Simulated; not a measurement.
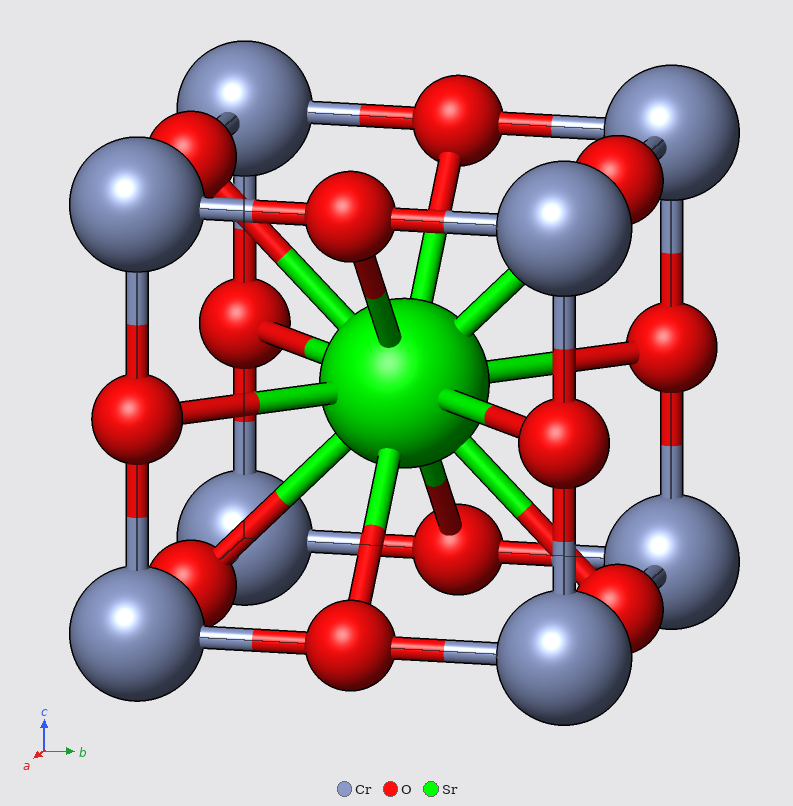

We look at a ball-and-stick model of the crystal slightly off an axis. Lines trace the edges of the conventional unit cell. Cell: a = 3.75 Å, b = 3.75 Å, c = 3.75 Å, α = 90.00°, β = 90.00°, γ = 90.00°.

Note that this is a generated cell, made by putting these elements into a known structure type (the compound may or may not exist in this form), and that it hasn't been relaxed. The program was used for an electronic-structure calculation on it.

**What structure is drawn here?**

The formula is SrCrO3. The lattice is primitive cubic and the space group Pm-3m (No. 221). This arrangement goes by the name cubic perovskite. The cell has 5 atoms, namely 1 Sr, 1 Cr, 3 O. The coordination shell of Cr holds six O in an octahedral arrangement at about 1.9 Å. Each O atom is coordinated by four Sr and two Cr in a distorted octahedral arrangement (about 2.6 Å to Sr, 1.9 Å to Cr). Sr is linked to twelve O in a cuboctahedral arrangement at about 2.6 Å. The bonds build a three-dimensional framework.

Setup: DFT, PAW plane waves, PBE; plane-wave cutoff 420 eV, k-points about 0.28 Å⁻¹ apart, Fermi-Dirac smearing of 0.075 eV, collinear spins.

**Which atoms carry magnetic moments in this run, and how do they order?**

The state reached is antiferromagnetic. Sizes: Cr 1.4 μB; net moment 0.0 μB in the run's cell of 10 atoms.

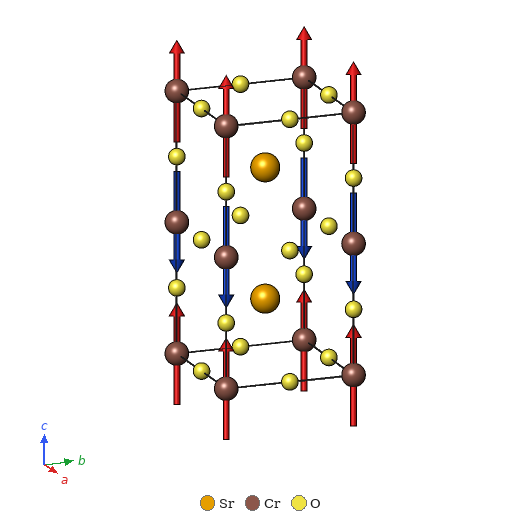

Site moments above 0.25 μB as arrows, small induced ones on non-metal atoms left out (red along the largest or up, blue against, purple across). The run's cell of 10 atoms is drawn, so axes and origin can differ from the first picture.

**Is it conducting or gapped at this level?**

No gap: in this calculation bands cross the Fermi level.

**List the Bader charges.**

Sr +1.58 e; Cr +1.95 e; O -1.18 e.

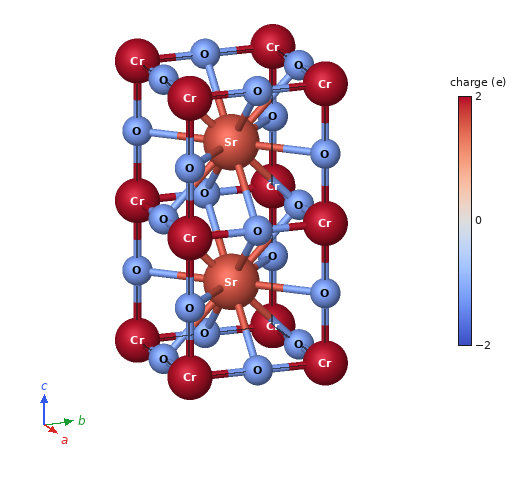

The atoms coloured by those charges. The run's cell of 10 atoms is drawn, so axes and origin can differ from the first picture.

**Is the structure in equilibrium?**

No. All forces vanish to within 0.01 eV/Å. The pressure is 14.6 GPa, so the cell would expand.

Timing: the run behind this (10 atoms in its input) took 82 s of wall time on 2 threads (processor not recorded). The program was a development build.
